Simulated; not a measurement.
**Geometry relaxation, with input and output: MoS$_{2}$ (part 1 of 2)**

System: MoS$_{2}$ (P1, 6 atoms in the cell).
Method: DFT, PBEsol, plane waves, PAW, no spin polarisation.

The structure was built on a prototype by a generator. Figures and captions count atoms from 1; the log counts them from 0 in places.

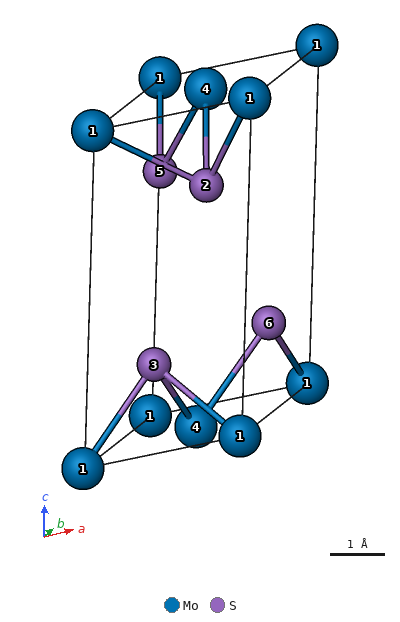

**Figure 1.** The structure as given in the input (ball-and-stick view of the cell of the calculation, set on other vectors, seen slightly off an axis; atoms are numbered from 1 in the order of the input). Near neighbours in the crystal (not all of them lie inside the picture): Mo has 6 S at 2.33 to 2.47 Å; S has 3 Mo at 2.33 to 2.47 Å.

## Summary

- outcome: converged
- space group (tolerance 0.01 Å): P1 (1) → R3m (160)
- electrons treated: 52
- free energy: −13340.3357 eV
- Fermi energy: 11.172 eV
- pressure: 0.01 GPa
- final volume: 107.36 Å³
- largest force (length of the vector) at the end: 0.001 eV/Å
- final cell: a = 6.532 Å, b = 13.065 Å, c = 6.532 Å, α = 27.84°, β = 27.85°, γ = 27.84°
- hardware: 2 threads of AMD EPYC (Zen 3), 64 GiB of memory available, shared host
- wall time: 1.8 min (CPU time 3.6 min)
- peak memory: 0.54 GiB

## Input file
```yaml
crystal:
  lattice:
    - [1.5084911017, 0.9116784322, 6.1177606843]
    - [-3.288301729, 1.8533258913, 12.2990925998]
    - [-0.0548529121, -1.7942454425, 6.1272820764]
  atoms:
    - { symbol: Mo, position: [0.0085218107, 0.0057348272, -0.0198682446] }
    - { symbol: S, position: [0.4042976596, 0.2178352939, 0.4174672632] }
    - { symbol: S, position: [0.2505492972, 0.1264459013, 0.2446650024] }
    - { symbol: Mo, position: [0.0105448492, 0.4961901801, -0.0007164922] }
    - { symbol: S, position: [0.4068961184, 0.7077718175, 0.4215233243] }
    - { symbol: S, position: [0.2347882997, 0.6352175293, 0.2485147124] }
kpoints:
  mp_grid: { grid: [6, 4, 6] }
hamiltonian:
  xc: pbesol
scf:
  occupations: { method: fermi_dirac, width: 0.05 }
relax:
  f_tol: 0.01
  cell: {}
  max_steps: 120
```

Command:
```bash
dft run input.yaml --threads 2 --pin off --max-ram 2211MiB --backend cpu --events-out ev --progress --plain --runs-dir out
```

## Log
```
basis.fft_grid_basis auto: the FFT boxes are laid along the combinations [[1, 0, -1], [-1, 1, -1], [1, 0, 0]] of the cell's own vectors, 3.125, 5.475 and 6.367 Å long. The dense box has 24×40×45 points. Along the cell's own vectors, as sized, it would have 45×90×45, 4.22 times as many. basis.fft_grid_basis: typed keeps the cell's own vectors: state it where this run's energies or levels are differenced outside the engine with another run's, or held beside a run that keeps those vectors.
Engine: dft, x86_64-unknown-linux-gnu
Pseudopotentials: kind: paw
Pseudopotential: Mo, paw, valence charge 14, recommended cutoff 420 eV (normal), Mo.paw
Pseudopotential: S, paw, valence charge 6, recommended cutoff 420 eV (normal), S.paw
Functional definition: PBEsol
  exchange = pbesol_x
  correlation = pbesol_c
Crystal: 6 atoms, lattice volume = 104.890 Å³
Basis set: ecut = 420 eV, 2045 PW (Γ), FFT grids on a1−a3, −a1+a2−a3, a1, exchange–correlation on 48×80×90 points (8 copies of the dense FFT grid, shifted against one another)
Bands: 32, of which v1, the nominal top of the filled ones, is band 26 counted from 1 (25 counted from 0)
Symmetry: 1 space group operations
Space group: P1 (ITA 1), of the structure as read, at distance tolerance 4.7e-5 Å
k-points: 76 of 144 (time reversal used)
Non-local potential: Mo, projectors of the file, l = 0: 3, l = 1: 2, l = 2: 2, l = 3: 1
Non-local potential: S, projectors of the file, l = 0: 2, l = 1: 2, l = 2: 2
PAW form: soft (Blöchl's): semilocal exchange-correlation on the pseudo side does not see the compensation charge
PAW frozen core: Mo, regenerated for the run's functional, and the local potential with it (the file was generated under x = pbe(κ = 0.804, μ = 0.2195149727645171), c = pbe(β = 0.06672455060314922))
PAW frozen core: S, regenerated for the run's functional, and the local potential with it (the file was generated under x = pbe(κ = 0.804, μ = 0.2195149727645171), c = pbe(β = 0.06672455060314922))
PAW one-centre angular grid: Mo, 590 points (default); XC on 64 Gauss nodes
PAW one-centre angular grid: S, 110 points (default); XC on 64 Gauss nodes
Initial density: superposition of atomic densities (neutral atoms: chi_scale 0, normalization atom), corrected by the library's trained network
Initial wavefunctions: pseudopotential atomic-orbital guess
Functional: x = pbesol(κ = 0.804, μ = 0.12345679012345678), c = pbesol(β = 0.046)
SCF iter   1: F=—  HF=-13340.171770 eV  |F-HF|=—  |Δ(HF+E_count)|=         —  Δρ=6.83e-3  dr2=3.34e-2  ethr=1.77e-3  ⟨swp⟩=7.0  Hψ=10807  notcnv=0
preconditioner: auto → Resta (q_TF=auto, 2.427 Å⁻¹)  ε∞=8.6  [insulator: Δε(μ)=0.750 eV  Ē_g=7.910 eV  σ=0.050 eV  W_gap=1.00  n_scr=28 (ndim 8)  ℏωp=21.8 eV  f_vac=0.016  D(μ)=0.00/eV (n_scr^D=0)  ε∞_Penn≈8.6]
SCF iter   2: F=—  HF=-13340.173585 eV  |F-HF|=—  |Δ(HF+E_count)|=   1.81e-3  Δρ=3.65e-3  dr2=6.47e-3  ethr=6.43e-5  ⟨swp⟩=2.0  Hψ=4417  notcnv=0
SCF iter   3: F=—  HF=-13340.175430 eV  |F-HF|=—  |Δ(HF+E_count)|=   1.85e-3  Δρ=1.69e-3  dr2=1.63e-3  ethr=1.24e-5  ⟨swp⟩=2.7  Hψ=3916  notcnv=0
SCF iter   4: F=—  HF=-13340.175990 eV  |F-HF|=—  |Δ(HF+E_count)|=   5.61e-4  Δρ=2.96e-4  dr2=2.26e-4  ethr=3.13e-6  ⟨swp⟩=2.0  Hψ=3637  notcnv=0
SCF iter   5: F=—  HF=-13340.176003 eV  |F-HF|=—  |Δ(HF+E_count)|=   1.30e-5  Δρ=2.43e-4  dr2=1.60e-4  ethr=4.36e-7  ⟨swp⟩=2.1  Hψ=3207  notcnv=0
SCF iter   6: F=—  HF=-13340.175996 eV  |F-HF|=—  |Δ(HF+E_count)|=   7.18e-6  Δρ=7.89e-5  dr2=1.60e-5  ethr=3.07e-7  ⟨swp⟩=1.1  Hψ=2435  notcnv=0
SCF iter   7: F=—  HF=-13340.175995 eV  |F-HF|=—  |Δ(HF+E_count)|=   1.30e-6  Δρ=1.61e-5  dr2=6.54e-7  ethr=3.08e-8  ⟨swp⟩=2.4  Hψ=3121  notcnv=0
SCF iter   8: F=-13340.175995 eV  HF=-13340.175995 eV  |F-HF|=5.64e-10  |Δ(HF+E_count)|=   3.03e-7  Δρ=4.04e-6  dr2=3.28e-8  ethr=1.92e-10  ⟨swp⟩=3.1  Hψ=9891  notcnv=0
SCF 1 converged in 8 iterations: F = -13340.175995 eV  dr2 = 3.28e-8
  greatest PAW one-centre occupation: 0.999 electrons in one spin orbital (limit 2), on the Mo atom at site 3 (counted from 0), in its partial waves of l = 0
relax step   1: F+E_penalty+E_count = -13340.17599519 eV  Δ(F+E_penalty+E_count) = +0.000e0 eV  max|allowed force component| = 1.130e0 eV/Å  Δτ_max = 0.0000 Å  P = +3.322 GPa  Ω = 104.890 Å³  (8 SCF iters, dr2 threshold 1.00e-7 eV, accepted)
Crystal: 6 atoms, lattice volume = 105.118 Å³
Basis set: ecut = 420 eV, 2041 PW (Γ), FFT grids on a1−a3, −a1+a2−a3, a1, exchange–correlation on 48×80×90 points (8 copies of the dense FFT grid, shifted against one another)
Initial density: handed on by an earlier stage of this run
Initial wavefunctions: those handed on with the density
iter 1 solved again at ethr=1.57e-4 eV; its pass at ethr=3.10e-3 eV (dr2=8.16e-2 eV) is discarded
SCF iter   1: F=—  HF=-13340.272477 eV  |F-HF|=—  |Δ(HF+E_count)|=         —  Δρ=1.05e-2  dr2=8.33e-2  ethr=1.57e-4  ⟨swp⟩=1.6  Hψ=14707  notcnv=0
preconditioner: auto → Resta (q_TF=auto, 2.426 Å⁻¹)  ε∞=8.7  [insulator: Δε(μ)=0.871 eV  Ē_g=7.840 eV  σ=0.050 eV  W_gap=1.00  n_scr=26 (ndim 8)  ℏωp=21.7 eV  f_vac=0.012  D(μ)=0.00/eV (n_scr^D=0)  ε∞_Penn≈8.7]
SCF iter   2: F=—  HF=-13340.257190 eV  |F-HF|=—  |Δ(HF+E_count)|=   1.53e-2  Δρ=5.87e-3  dr2=2.40e-2  ethr=1.57e-4  ⟨swp⟩=1.4  Hψ=2511  notcnv=0
SCF iter   3: F=—  HF=-13340.255620 eV  |F-HF|=—  |Δ(HF+E_count)|=   1.57e-3  Δρ=3.95e-3  dr2=3.90e-2  ethr=4.62e-5  ⟨swp⟩=2.2  Hψ=4037  notcnv=0
SCF iter   4: F=—  HF=-13340.251294 eV  |F-HF|=—  |Δ(HF+E_count)|=   4.33e-3  Δρ=5.71e-4  dr2=2.96e-4  ethr=4.62e-5  ⟨swp⟩=2.1  Hψ=3396  notcnv=0
SCF iter   5: F=—  HF=-13340.251259 eV  |F-HF|=—  |Δ(HF+E_count)|=   3.46e-5  Δρ=1.64e-4  dr2=4.78e-5  ethr=5.70e-7  ⟨swp⟩=2.2  Hψ=3780  notcnv=0
SCF iter   6: F=—  HF=-13340.251260 eV  |F-HF|=—  |Δ(HF+E_count)|=   7.28e-7  Δρ=9.04e-5  dr2=2.09e-5  ethr=9.19e-8  ⟨swp⟩=2.1  Hψ=3361  notcnv=0
SCF iter   7: F=—  HF=-13340.251259 eV  |F-HF|=—  |Δ(HF+E_count)|=   1.21e-6  Δρ=2.78e-5  dr2=1.38e-6  ethr=4.02e-8  ⟨swp⟩=2.1  Hψ=3149  notcnv=0
SCF iter   8: F=-13340.251259 eV  HF=-13340.251259 eV  |F-HF|=1.78e-8  |Δ(HF+E_count)|=   4.71e-7  Δρ=7.70e-6  dr2=1.31e-7  ethr=1.15e-9  ⟨swp⟩=4.1  Hψ=7960  notcnv=0
SCF 2 converged in 8 iterations: F = -13340.251259 eV  dr2 = 1.31e-7
  greatest PAW one-centre occupation: 0.999 electrons in one spin orbital (limit 2), on the Mo atom at site 0 (counted from 0), in its partial waves of l = 0
relax step   2: F+E_penalty+E_count = -13340.25125946 eV  Δ(F+E_penalty+E_count) = -7.526e-2 eV  max|allowed force component| = 7.584e-1 eV/Å  Δτ_max = 0.1041 Å  P = -0.001 GPa  Ω = 105.118 Å³  energy of the carried Pulay correction = -1.923e-5 eV  (8 SCF iters, dr2 threshold 6.00e-7 eV, accepted)
Crystal: 6 atoms, lattice volume = 105.871 Å³
Basis set: ecut = 420 eV, 2061 PW (Γ), FFT grids on a1−a3, −a1+a2−a3, a1, exchange–correlation on 48×80×90 points (8 copies of the dense FFT grid, shifted against one another)
iter 1 solved again at ethr=5.20e-5 eV; its pass at ethr=3.10e-3 eV (dr2=2.71e-2 eV) is discarded
SCF iter   1: F=—  HF=-13340.340874 eV  |F-HF|=—  |Δ(HF+E_count)|=         —  Δρ=5.46e-3  dr2=2.57e-2  ethr=5.20e-5  ⟨swp⟩=1.8  Hψ=13648  notcnv=0
preconditioner: auto → Resta (q_TF=auto, 2.423 Å⁻¹)  ε∞=8.6  [insulator: Δε(μ)=0.937 eV  Ē_g=7.855 eV  σ=0.050 eV  W_gap=1.00  n_scr=28 (ndim 8)  ℏωp=21.7 eV  f_vac=0.014  D(μ)=0.00/eV (n_scr^D=0)  ε∞_Penn≈8.6]
SCF iter   2: F=—  HF=-13340.335888 eV  |F-HF|=—  |Δ(HF+E_count)|=   4.99e-3  Δρ=3.00e-3  dr2=6.71e-3  ethr=4.94e-5  ⟨swp⟩=2.3  Hψ=3512  notcnv=0
SCF iter   3: F=—  HF=-13340.335161 eV  |F-HF|=—  |Δ(HF+E_count)|=   7.28e-4  Δρ=1.89e-3  dr2=9.21e-3  ethr=1.29e-5  ⟨swp⟩=2.3  Hψ=3736  notcnv=0
SCF iter   4: F=—  HF=-13340.334142 eV  |F-HF|=—  |Δ(HF+E_count)|=   1.02e-3  Δρ=3.46e-4  dr2=1.54e-4  ethr=1.29e-5  ⟨swp⟩=2.2  Hψ=2913  notcnv=0
SCF iter   5: F=—  HF=-13340.334098 eV  |F-HF|=—  |Δ(HF+E_count)|=   4.40e-5  Δρ=1.71e-4  dr2=4.82e-5  ethr=2.96e-7  ⟨swp⟩=2.0  Hψ=3370  notcnv=0
SCF iter   6: F=—  HF=-13340.334094 eV  |F-HF|=—  |Δ(HF+E_count)|=   3.68e-6  Δρ=5.33e-5  dr2=5.26e-6  ethr=9.26e-8  ⟨swp⟩=2.1  Hψ=3213  notcnv=0
SCF iter   7: F=-13340.334095 eV  HF=-13340.334095 eV  |F-HF|=7.51e-8  |Δ(HF+E_count)|=   8.08e-7  Δρ=1.66e-5  dr2=5.95e-7  ethr=1.15e-9  ⟨swp⟩=3.5  Hψ=9588  notcnv=0
SCF 3 converged in 7 iterations: F = -13340.334095 eV  dr2 = 5.95e-7
relax step   3: F+E_penalty+E_count = -13340.33409471 eV  Δ(F+E_penalty+E_count) = -8.284e-2 eV  max|allowed force component| = 1.015e-2 eV/Å  Δτ_max = 0.0516 Å  P = +0.205 GPa  Ω = 105.871 Å³  energy of the carried Pulay correction = -8.224e-5 eV  (7 SCF iters, dr2 threshold 6.00e-7 eV, accepted)
Crystal: 6 atoms, lattice volume = 106.005 Å³
Basis set: ecut = 420 eV, 2063 PW (Γ), FFT grids on a1−a3, −a1+a2−a3, a1, exchange–correlation on 48×80×90 points (8 copies of the dense FFT grid, shifted against one another)
iter 1 solved again at ethr=1.98e-7 eV; its pass at ethr=3.10e-3 eV (dr2=1.03e-4 eV) is discarded
SCF iter   1: F=—  HF=-13340.334359 eV  |F-HF|=—  |Δ(HF+E_count)|=         —  Δρ=3.60e-4  dr2=7.00e-5  ethr=1.98e-7  ⟨swp⟩=3.0  Hψ=14142  notcnv=0
preconditioner: auto → Resta (q_TF=auto, 2.423 Å⁻¹)  ε∞=8.6  [insulator: Δε(μ)=0.932 eV  Ē_g=7.848 eV  σ=0.050 eV  W_gap=1.00  n_scr=28 (ndim 8)  ℏωp=21.6 eV  f_vac=0.014  D(μ)=0.00/eV (n_scr^D=0)  ε∞_Penn≈8.6]
SCF iter   2: F=—  HF=-13340.334318 eV  |F-HF|=—  |Δ(HF+E_count)|=   4.14e-5  Δρ=1.98e-4  dr2=2.28e-5  ethr=1.35e-7  ⟨swp⟩=1.0  Hψ=2432  notcnv=0
SCF iter   3: F=—  HF=-13340.334315 eV  |F-HF|=—  |Δ(HF+E_count)|=   2.62e-6  Δρ=4.75e-5  dr2=4.68e-6  ethr=4.39e-8  ⟨swp⟩=2.1  Hψ=3379  notcnv=0
SCF iter   4: F=—  HF=-13340.334315 eV  |F-HF|=—  |Δ(HF+E_count)|=   4.42e-7  Δρ=1.82e-5  dr2=4.31e-7  ethr=9.00e-9  ⟨swp⟩=2.0  Hψ=3128  notcnv=0
SCF iter   5: F=—  HF=-13340.334315 eV  |F-HF|=—  |Δ(HF+E_count)|=   1.68e-7  Δρ=1.56e-5  dr2=6.82e-7  ethr=5.84e-10  ⟨swp⟩=4.0  Hψ=8050  notcnv=0
SCF iter   6: F=-13340.334315 eV  HF=-13340.334315 eV  |F-HF|=1.82e-9  |Δ(HF+E_count)|=   4.85e-8  Δρ=2.61e-6  dr2=1.53e-8  ethr=5.84e-10  ⟨swp⟩=3.0  Hψ=8422  notcnv=0
SCF 4 converged in 6 iterations: F = -13340.334315 eV  dr2 = 1.53e-8
relax step   4: F+E_penalty+E_count = -13340.33431468 eV  Δ(F+E_penalty+E_count) = -2.200e-4 eV  max|allowed force component| = 1.128e-2 eV/Å  Δτ_max = 0.0051 Å  P = +0.113 GPa  Ω = 106.005 Å³  energy of the carried Pulay correction = -9.334e-5 eV  (6 SCF iters, dr2 threshold 3.04e-7 eV, accepted)
Crystal: 6 atoms, lattice volume = 107.002 Å³
Basis set: ecut = 420 eV, 2091 PW (Γ), FFT grids on a1−a3, −a1+a2−a3, a1, exchange–correlation on 48×80×90 points (8 copies of the dense FFT grid, shifted against one another)
iter 1 solved again at ethr=3.50e-6 eV; its pass at ethr=3.10e-3 eV (dr2=1.82e-3 eV) is discarded
SCF iter   1: F=—  HF=-13340.335796 eV  |F-HF|=—  |Δ(HF+E_count)|=         —  Δρ=1.38e-3  dr2=1.78e-3  ethr=3.50e-6  ⟨swp⟩=2.8  Hψ=14204  notcnv=0
preconditioner: auto → Resta (q_TF=auto, 2.419 Å⁻¹)  ε∞=8.6  [insulator: Δε(μ)=0.987 eV  Ē_g=7.838 eV  σ=0.050 eV  W_gap=1.00  n_scr=28 (ndim 8)  ℏωp=21.5 eV  f_vac=0.018  D(μ)=0.00/eV (n_scr^D=0)  ε∞_Penn≈8.6]
SCF iter   2: F=—  HF=-13340.335463 eV  |F-HF|=—  |Δ(HF+E_count)|=   3.33e-4  Δρ=6.80e-4  dr2=4.51e-4  ethr=3.43e-6  ⟨swp⟩=2.6  Hψ=3629  notcnv=0
SCF iter   3: F=—  HF=-13340.335396 eV  |F-HF|=—  |Δ(HF+E_count)|=   6.76e-5  Δρ=3.51e-4  dr2=1.16e-4  ethr=8.68e-7  ⟨swp⟩=2.3  Hψ=3145  notcnv=0
SCF iter   4: F=—  HF=-13340.335381 eV  |F-HF|=—  |Δ(HF+E_count)|=   1.42e-5  Δρ=6.05e-5  dr2=7.56e-6  ethr=2.23e-7  ⟨swp⟩=2.1  Hψ=3600  notcnv=0
SCF iter   5: F=—  HF=-13340.335385 eV  |F-HF|=—  |Δ(HF+E_count)|=   3.20e-6  Δρ=2.79e-5  dr2=2.25e-6  ethr=1.45e-8  ⟨swp⟩=2.0  Hψ=3508  notcnv=0
SCF iter   6: F=—  HF=-13340.335385 eV  |F-HF|=—  |Δ(HF+E_count)|=   3.25e-7  Δρ=3.00e-5  dr2=2.44e-6  ethr=4.32e-9  ⟨swp⟩=2.0  Hψ=3393  notcnv=0
SCF iter   7: F=—  HF=-13340.335385 eV  |F-HF|=—  |Δ(HF+E_count)|=   1.28e-7  Δρ=1.19e-5  dr2=3.78e-7  ethr=4.32e-9  ⟨swp⟩=1.1  Hψ=2436  notcnv=0
SCF iter   8: F=-13340.335385 eV  HF=-13340.335385 eV  |F-HF|=4.54e-9  |Δ(HF+E_count)|=   7.10e-9  Δρ=1.84e-6  dr2=7.97e-9  ethr=2.33e-10  ⟨swp⟩=4.0  Hψ=7987  notcnv=0
SCF 5 converged in 8 iterations: F = -13340.335385 eV  dr2 = 7.97e-9
relax step   5: F+E_penalty+E_count = -13340.33538478 eV  Δ(F+E_penalty+E_count) = -1.070e-3 eV  max|allowed force component| = 6.170e-3 eV/Å  Δτ_max = 0.0148 Å  P = +0.041 GPa  Ω = 107.002 Å³  energy of the carried Pulay correction = -1.760e-4 eV  (8 SCF iters, dr2 threshold 1.21e-7 eV, accepted)
Crystal: 6 atoms, lattice volume = 107.360 Å³
iter 1 solved again at ethr=4.95e-7 eV; its pass at ethr=3.10e-3 eV (dr2=2.58e-4 eV) is discarded
```
